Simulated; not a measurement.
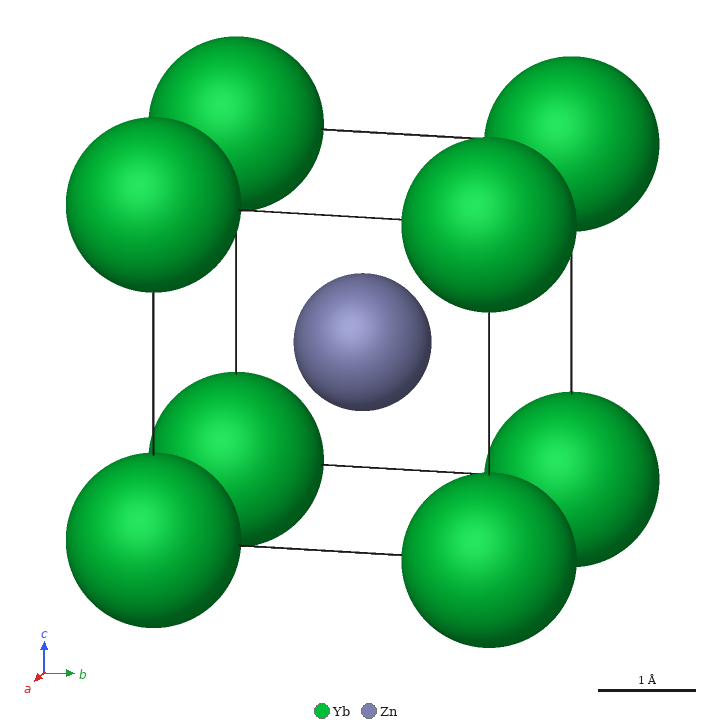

The crystal in a spheres-only representation, seen slightly off an axis. The frame is the conventional unit cell; atoms at its boundary are shown with their periodic copies.

YbZn, caesium chloride (CsCl, B2) type, space group Pm-3m (No. 221), a = 3.587 Å, b = 3.587 Å, c = 3.587 Å, α = 90.00°, β = 90.00°, γ = 90.00°. The starting point was a structure type known for this compound. Earlier steps of the study, as a rule a relaxation of our own, may have changed the cell and positions, so they can lie some per cent off the listed ones. A calculation with the program used it as input.

This one geometry was computed with an electronic-structure code (DFT, plane waves, PAW) at five levels of theory: PBEsol, PBE, r2SCAN, LDA and PBE with spin-orbit coupling.

### Which level gives the highest pressure at this volume, and what does that say about its equilibrium volume?

Highest: PBE (0.0 GPa), which points to the largest equilibrium volume. Lowest, with the smallest volume: LDA (-5.5 GPa). Levels within 0.5 GPa of each other can't be told apart.

### How does the band gap change with the level of theory?

All levels give a metal.

### Collect the results in a table.

| level | cutoff (eV) | k-mesh of the run's cell | gap (eV) | pressure (GPa) |
| --- | --- | --- | --- | --- |
| PBEsol | 420 | 10×10×10 | metal | -3.0 |
| PBE | 420 | 10×10×10 | metal | 0.0 |
| r2SCAN | 500 | 10×10×10 | metal | -1.6 |
| LDA | 420 | 10×10×10 | metal | -5.5 |
| PBE with spin-orbit coupling | 420 | 10×10×10 | metal | -0.5 |

Gaps are taken on the k-mesh, the band path or extra points of each run.

Wall time of the runs with 2 atoms in the input: LDA single point, 2.6 s; PBEsol single point, 2.6 s; r2SCAN single point, 9.1 s; PBE single point, 12 s; PBE single point with spin-orbit coupling, 22 s. They ran on 2 threads of Arm Neoverse V1. Launch command: `dft run input.yaml --threads 2 --pin off --max-ram 2662MiB --backend cpu --events-out ev --progress --plain --runs-dir out`. The times give a sense of scale, and aren't a controlled comparison. The hosts were shared, so the times are rough. The program was a development build.
